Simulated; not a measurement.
**Run report: WSe, geometry relaxation (part 2 of 2)**

The same run, continued: WSe (Pm-3m, 2 atoms in the cell); DFT PBE+U, scalar-relativistic, plane waves, PAW, Ueff = 6.2 eV on W d, spin-polarised; cutoff 420 eV, 12×12×12 k-mesh, Gaussian smearing of 0.1 eV, collinear spins. The structure was built on a prototype by a generator; it need not be a known phase.

Output, continued:
```
--- Forces (eV/Å), atoms counted from 1 ---
  atom   1  W     -0.00000000     0.00000000     0.00000000
  atom   2  Se    -0.00000000    -0.00000000     0.00000000
  max |Σ_I F_I| component: 2.68e-29 eV/Å
--- Stress (GPa, compression-positive) ---
        0.034358       0.000000       0.000000
        0.000000       0.034358       0.000000
        0.000000       0.000000       0.034358
  P = ⅓ Tr σ = 0.0344 GPa (0.344 kbar)
--- Band table (eV; the first three rows and the last of 168) ---
  k-point 0 ↑: bands = ["-61.0769", "-35.2956", "-35.2956", "-35.2956", "-35.2949", "-35.2949", "-25.6280", "-25.6280", "-25.6280", "-1.4099", "7.1286", "7.1286", "10.7025", "10.7025", "10.7025", "11.2349", "11.2349", "11.2349", "11.3139", "21.3687", "21.3687", "25.2415"]
  k-point 1 ↑: bands = ["-61.0769", "-35.2956", "-35.2956", "-35.2955", "-35.2948", "-35.2948", "-25.6329", "-25.6276", "-25.6276", "-1.3543", "7.1228", "7.1584", "10.2450", "10.2510", "10.2510", "10.7142", "11.7350", "11.7350", "12.4096", "21.1148", "21.5323", "24.6268"]
  k-point 2 ↑: bands = ["-61.0769", "-35.2956", "-35.2956", "-35.2955", "-35.2948", "-35.2944", "-25.6462", "-25.6266", "-25.6266", "-1.1951", "6.9482", "7.2418", "9.6461", "9.6821", "9.6821", "10.7465", "12.4505", "12.4505", "13.4678", "20.5076", "21.7871", "23.3794"]
  k-point 83 ↓: bands = ["-59.4800", "-35.3593", "-35.3593", "-35.3593", "-35.3590", "-35.3590", "-23.5080", "-23.5080", "-23.5080", "0.2421", "8.5476", "8.5476", "8.5476", "16.1296", "16.1296", "16.1296", "18.8289", "19.6309", "19.6309", "19.6309", "20.1119", "20.1119"]
Occupation matrices written to [file]
--- Relaxed structure (1 steps of the walk, 1 accepted, 1 SCFs on fresh bases) ---
  F+E_penalty+E_count = -15847.42752951 eV   max|allowed force component| = 8.677e-30 eV/Å   (the final SCF, on the basis selected at the relaxed cell)
  cell:  # Å, volume = 44.6887 Å³
    - [3.5486714783, 0.0, 0.0]
    - [0.0, 3.5486714783, 0.0]
    - [0.0, 0.0, 3.5486714783]
  atoms:
    - { symbol: W, position: [0.0, 0.0, 0.0] }
    - { symbol: Se, position: [0.5, 0.5, 0.5] }
--- Löwdin populations: 2 sites ---
  site symbol       q [e]    m [muB]
     0      W     13.4313     4.5136
     1     Se     16.4298    -0.6083
  spilling = 0.004630 (of n_electrons = 30.000000)
```

File populations.tsv:
```
# site	symbol	l	j	q_up	q_dn
# orbitals = lowdin
# n_electrons = 30.000000
# spilling = 0.004630
# projection_atom_W: [Kr 4d10 4f14] 5s2 5p6 5d4 6s2
# projection_atom_Se: [Ar] 3d10 4s2 4p4
0	W	0_5S	-	0.997537	0.997096
0	W	0_6S	-	0.411948	0.210147
0	W	1_5P	-	2.999256	2.998459
0	W	2_5D	-	4.563689	0.253143
1	Se	0_4S	-	0.983230	0.940157
1	Se	1_4P	-	1.927569	2.579034
1	Se	2_3D	-	4.999975	4.999856
```

Trajectory as extended XYZ (Å, eV, eV/Å), 2 frames, from step=1 to step=2:
```
2
Lattice="3.5487 0.0000 0.0000 0.0000 3.5487 0.0000 0.0000 0.0000 3.5487" Properties=species:S:1:pos:R:3:forces:R:3 step=1 energy=-15847.42753 pressure_GPa=0.03
W     0.0000    0.0000    0.0000    0.0000   0.0000   0.0000
Se    1.7743    1.7743    1.7743    0.0000   0.0000   0.0000
2
Lattice="3.5487 0.0000 0.0000 0.0000 3.5487 0.0000 0.0000 0.0000 3.5487" Properties=species:S:1:pos:R:3:forces:R:3 step=2 energy=-15847.42753 pressure_GPa=0.03
W     0.0000    0.0000    0.0000    0.0000   0.0000   0.0000
Se    1.7743    1.7743    1.7743    0.0000   0.0000   0.0000
```

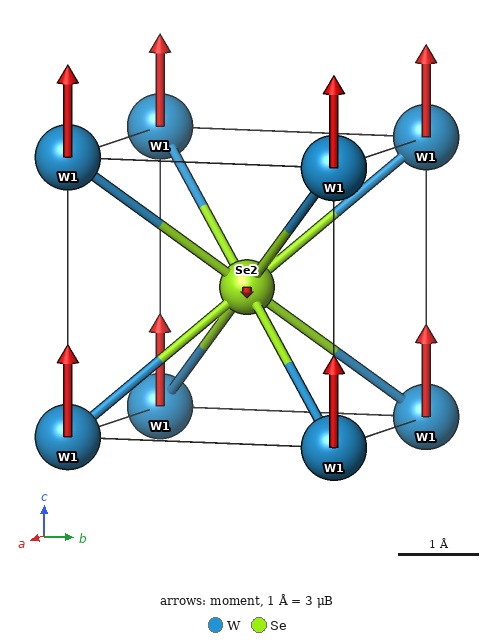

*Magnetic moments of the sites as red arrows (ball-and-stick view of the cell of the calculation, seen slightly off an axis; atoms are numbered from 1 in the order of the input); small moments hardly show. The run is collinear, so the axis drawn is arbitrary.*

Site moments: W1 (3.56 μB); Se2 (−0.45 μB). They are counted near the atoms and needn't add up to the moment of the cell.

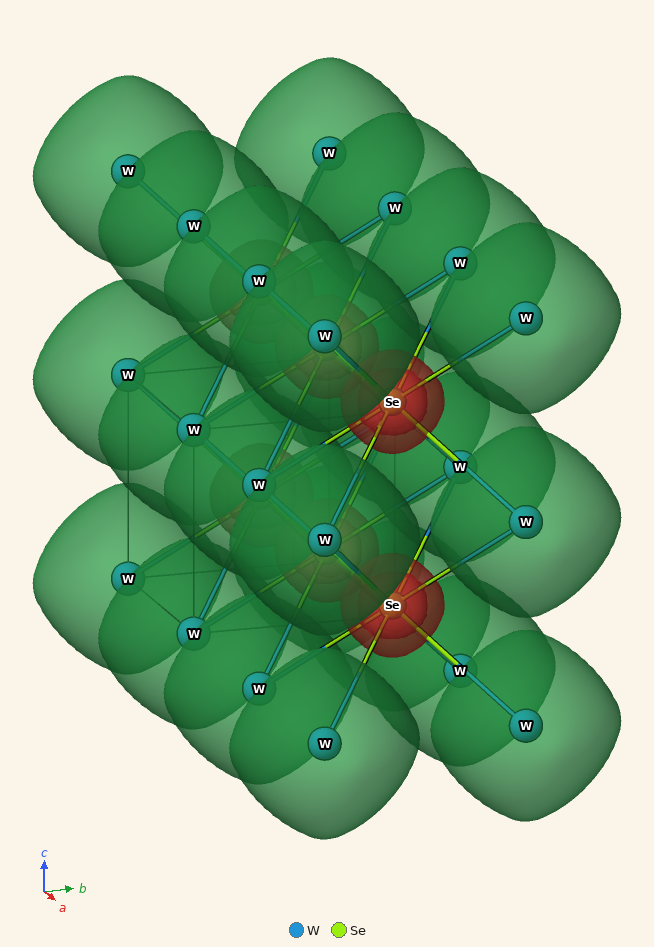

*Isosurfaces of the magnetisation density (up minus down) at +0.08 (green) and −0.08 e/Å³ (red), seen slightly off an axis. Sticks mark near contacts. The outline is the cell set on symmetry axes of the magnetic structure.*

The cell of the calculation (2 atoms) carries 4.0 μB net. The plotted fields are those of the smooth pseudo-waves, so they aren't physical inside the PAW spheres.

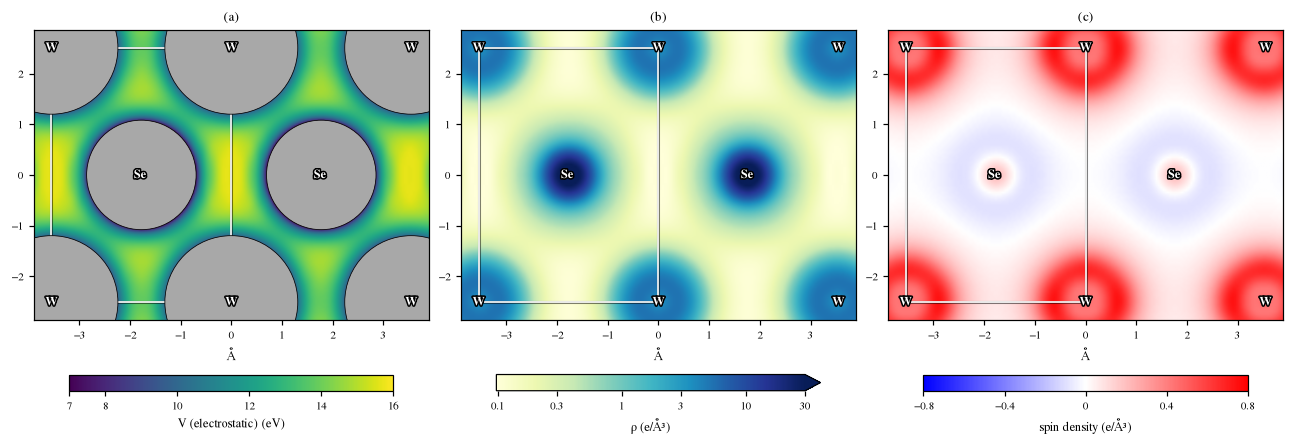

*(a) electrostatic potential energy of an electron; (b) valence electron density; (c) spin density (up minus down) on the (101) plane of the conventional cell of the magnetic structure. Grey discs, where drawn, cover atomic cores.*

W–Se (3.07 Å): the density is about 0.21 e/Å³ at the midpoint. Away from the nuclei the density in this plane falls to 0.1 e/Å³ at its lowest. The cell of the calculation (2 atoms) carries 4.0 μB net. Outside the cores the potential energy rises away from the atoms and is highest about 1.8 Å from the nearest atoms; outside the discs it spans about 8 eV, and its zero is arbitrary.

The run was set up as follows.

Input:
```yaml
crystal:
  lattice:
    - [3.5486714783, 0.0, 0.0]
    - [0.0, 3.5486714783, 0.0]
    - [0.0, 0.0, 3.5486714783]
  atoms:
    - { symbol: W, position: [0.0, 0.0, 0.0], spin: 3.92 }
    - { symbol: Se, position: [0.5, 0.5, 0.5], spin: -0.49 }
basis:
  ecutwfc: 420
kpoints:
  mp_grid: { grid: [12, 12, 12] }
hamiltonian:
  xc: pbe
  hubbard: { sites: [{ species: W, l: d, u_eff: 6.2 }] }
scf:
  occupations: { method: gaussian, width: 0.1 }
output:
  forces: true
  stress: true
  eigenvalues: true
  populations: true
  write_density: true
  write_potential: true
  elf: true
  volumetric_format: npy
magnetization:
  spin_polarized: true
relax:
  adjacent_minimum: "off"
  f_tol: 0.01
  max_steps: 80
  cell: { stress_tol: 0.05 }
```

Run as:
```bash
dft run input.yaml --threads 1 --pin off --max-ram 2560MiB --backend cpu --events-out ev --progress --plain --runs-dir out
```

Results in brief:

```tsv
quantity	value
outcome	converged
space group (tolerance 0.01 Å)	Pm-3m (221)
electrons treated	30
free energy	−15847.4275 eV
Fermi energy	12.985 eV
gap on the k-point mesh	none (metallic)
net moment of the cell	4.00 μB
integrated absolute moment	4.94 μB
pressure	0.03 GPa
final volume	44.69 Å³
largest force (length of the vector) at the end	under 0.001 eV/Å
final cell	a = 3.549 Å, b = 3.549 Å, c = 3.549 Å, α = 90.00°, β = 90.00°, γ = 90.00°
hardware	1 thread of Intel Xeon @ 2.50GHz (Skylake/Cascade Lake), 192 GiB of memory available, shared host
wall time	35 s
peak memory	0.56 GiB
```

Notes:

The electronic state found may not be the lowest one. Spin–orbit coupling is left out, which matters for W.
